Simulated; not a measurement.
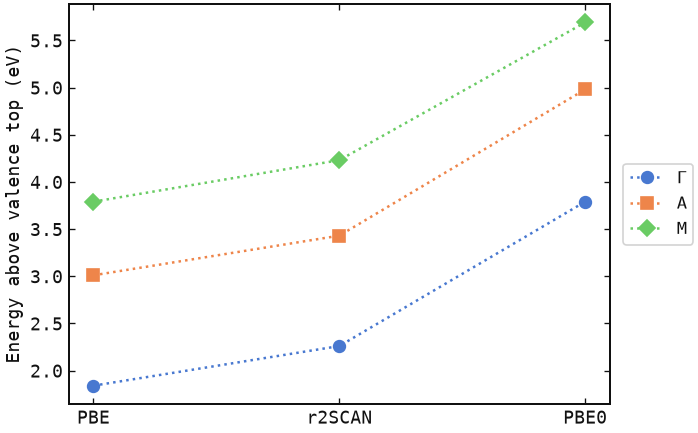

Lowest conduction level at each named k point, counted from the valence-band top at Γ, by several methods on one cell of GaN, space group P6_3mc (No. 186), 8 atoms in the cell, relaxed with r2SCAN; a = 3.182 Å, c = 10.377 Å (hexagonal axes). All runs are without spin-orbit coupling and carry no moments. The cell is at 6 GPa in PBE.

```
method  program  Γ (eV)  A (eV)  M (eV)
   PBE  unnamed    1.84    3.01    3.79
r2SCAN  unnamed    2.26    3.43    4.23
  PBE0  unnamed    3.79    4.98    5.69
```

Question: One method is left out: dielectric-dependent PBE0. Predict its row. It was run as: dielectric-dependent PBE0, built-in PAW set, 6×6×2 k mesh, 420 eV cutoff, fixed occupations.

Answer: Exact exchange opens the gap over the semilocal values shown, the highest of which is 2.26 eV (r2SCAN) at Γ. dielectric-dependent PBE0 gives 3.15 eV at Γ, 4.33 eV at A and 5.07 eV at M, which is +1.31 eV from PBE at Γ.

Question: Does dielectric-dependent PBE0 shift these levels rigidly from PBE?

Answer: The shifts are +1.31 eV at Γ, +1.32 eV at A and +1.28 eV at M, and at points that aren't plotted +1.30 eV (L), +1.34 eV (K) and +1.32 eV (H): over the named points that both runs hold, a spread of 0.06 eV on a mean of 1.31 eV, so one shift describes them well.

Question: How do the methods rank at Γ?

Answer: From low to high: PBE 1.84, r2SCAN 2.26, dielectric-dependent PBE0 3.15, PBE0 3.79 eV.

Settings. PBE: built-in PAW set, 12×12×4 k mesh, 420 eV cutoff, Fermi-Dirac smearing of 0.02 eV. r2SCAN: built-in PAW set, 12×12×4 k mesh, 500 eV cutoff, fixed occupations. PBE0: built-in PAW set, 6×6×2 k mesh, 420 eV cutoff, fixed occupations.

These are four of the 6 methods that were run on this cell. The usual form of GaN is wurtzite. r2SCAN, dielectric-dependent PBE0 and PBE0: the PAW data sets were made with another functional. LDA, GGA and most meta-GGA functionals understate gaps.

Run times: 4 timed runs behind this (inputs of 8 atoms) needed 13 to 44 s of wall time each, on 2 to 8 threads of AMD EPYC 7R13 (Zen 3) or Intel Xeon Platinum 8488C (Sapphire Rapids), plus one NVIDIA H100 GPU for one of the runs. For example: PBE band structure, 13 s on 2 threads; r2SCAN single point, 19 s on 2 threads; PBE0 single point, 44 s on one NVIDIA H100 GPU, with 2 threads. This isn't a like-for-like benchmark. The hosts were shared, and the program was a development build.
